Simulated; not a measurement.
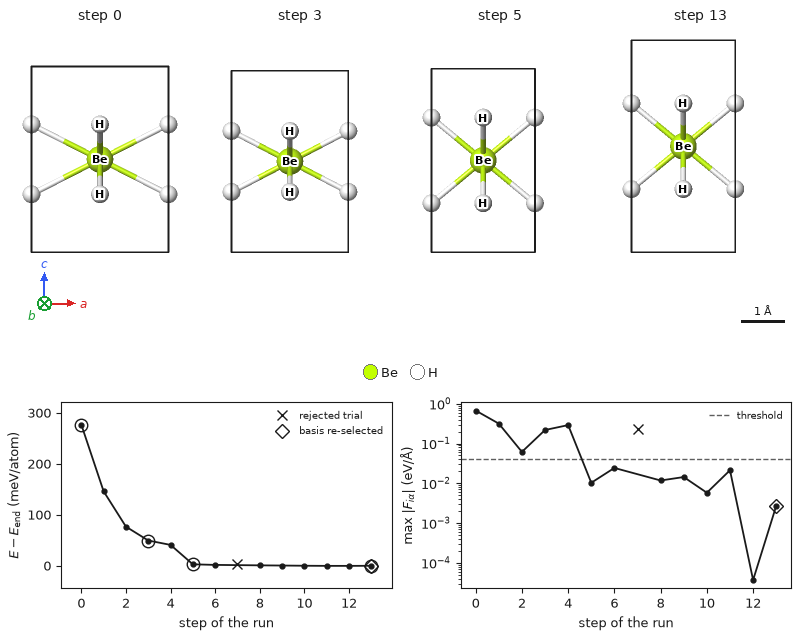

Frames of a relaxation of solid BeH4 (a generated structure, set up in P4/mmm) (coarse preliminary run), marked on the history of the run. A ball-and-stick model of the cell of the calculation, seen along the b axis.

Method: DFT PBE, scalar-relativistic, plane waves, PAW. Set-up: plane-wave cutoff 420 eV; k-point mesh 6 × 6 × 4; occupations gaussian; smearing width 0.1 eV; no spin polarisation; cell and atoms relaxed; force threshold 0.04 eV/Å; at most 70 steps.

Q: Describe the path.

A: After 11 accepted moves (13 points after the start) the energy has fallen by 277 meV per atom. The largest force component goes from 0.67 to 0.0027 eV/Å. Pressure: −15.11 GPa at the start and 0.01 GPa at the end. The line search rejected the trial step at point 7 of the run, counted from 0. The SCF was repeated once at an unchanged geometry on a basis and grid sized afresh for the cell, which shifted the energy by 0.2 meV per atom at most. The largest moves relative to the cell, 0.070 Å, are those of H atoms. Be stays in place. Cell: a = b 3.229 → 2.448 Å (−24.2 %), c 4.378 → 4.994 Å (+14.1 %). Volume −34.5 %. Some distances before and after: Be–H 1.812 → 1.586 Å. The space group stays P4/mmm (No. 123). The run took 13 s on 1 thread of Arm Neoverse V1 (shared host), peak memory 0.28 GiB. Energy changes below include the shifts from bases selected anew. From step 0 to 3: H atoms move most (0.09 Å), volume −28.8 %, energy −227 meV per atom. From step 3 to 5: H atoms move most (0.28 Å), volume −20.8 %, energy −46.7 meV per atom. From step 5 to 13: H atoms move most (0.16 Å), volume +16.2 %, energy −2.9 meV per atom.

```csv
step,"E − E(0), meV/atom","largest force component, eV/Å","pressure, GPa","volume, Å³/atom",note
0,0.00,0.6737,-15.11,9.132,
1,-130.85,0.3164,-11.38,8.126,
2,-200.10,0.0615,-6.46,7.281,
3,-227.30,0.2185,-0.76,6.502,
4,-235.93,0.2902,2.56,5.766,
5,-274.00,0.0103,1.33,5.151,
6,-275.15,0.0243,-0.09,5.381,
7,-273.07,0.2268,-0.88,5.518,rejected
8,-276.04,0.0117,0.08,5.461,
9,-276.40,0.0143,0.03,5.580,
10,-276.81,0.0058,0.10,5.700,
11,-277.07,0.0212,0.29,5.947,
12,-277.06,0.0000,0.03,5.984,
13,-276.90,0.0027,0.01,5.984,"same geometry, new basis"
```
